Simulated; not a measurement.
System: NaYSe₂, space group R-3m, 4 atoms in the primitive cell, relaxed with r2SCAN; unstrained, a = 4.133 Å, c = 20.774 Å (hexagonal axes). The cell is sheared in the xy plane (engineering strain), and the atoms are relaxed again with r2SCAN. Points keep the names of the unstrained cell; those that the strain makes unlike carry their reduced coordinates. Method: PBE, built-in PAW set, no spin polarisation, no spin-orbit coupling, 8×8×8 k mesh, 420 eV cutoff.

At 0 % the lowest conduction levels at the points plotted lie 1.86 eV (F (½ 0 ½)), 1.86 eV (F (½ ½ 0)), 1.86 eV (F (0 ½ ½)) and 2.97 eV (Γ) above the valence top at Γ.

Q: How does each level move from −3.77 % to 0 %?

A: F (½ 0 ½) rises by 0.11 eV, F (½ ½ 0) rises by 0.08 eV, F (0 ½ ½) rises by 0.07 eV and Γ rises by 0.23 eV. Unstrained, the F points are equivalent. At −3.77 % the lowest conduction level is 1.75 eV at F (½ 0 ½), 1.78 eV at F (½ ½ 0) and 1.79 eV at F (0 ½ ½) above the valence top, a splitting of 0.04 eV, or 11 meV for each 1 % of strain on average.

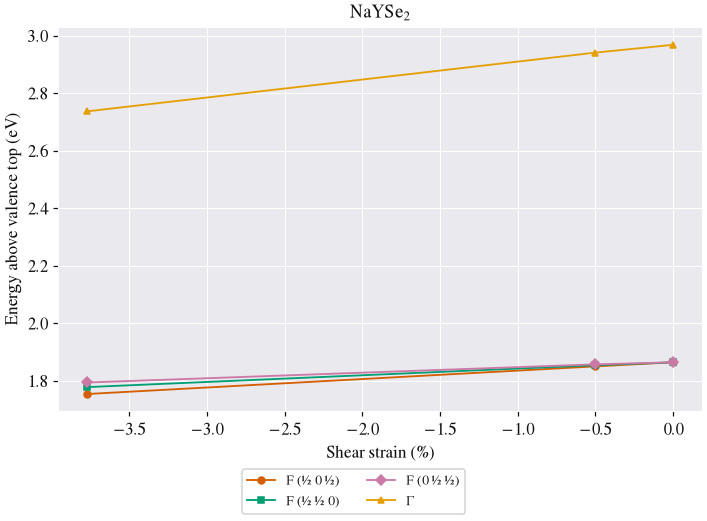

Lowest conduction level at each named k point, counted from the valence-band top at Γ.

```
 strain  F (½ 0 ½) (eV)  F (½ ½ 0) (eV)  F (0 ½ ½) (eV)  Γ (eV)
−3.77 %            1.75            1.78            1.79    2.74
 −0.5 %            1.85            1.85            1.86    2.94
    0 %            1.86            1.86            1.86    2.97
```

The strain splits the twofold valence top at Γ, and levels count from its highest part. Spin-orbit coupling is left out, which matters for Se. LDA, GGA and most meta-GGA functionals understate gaps. The cell was built by a generator and needn't be a form met in nature.

Timing: 3 timed runs behind this (PBE single point; inputs of 4 atoms) took 12 to 42 s of wall time each, on 2 to 4 threads (processor not recorded). The program was a development build.
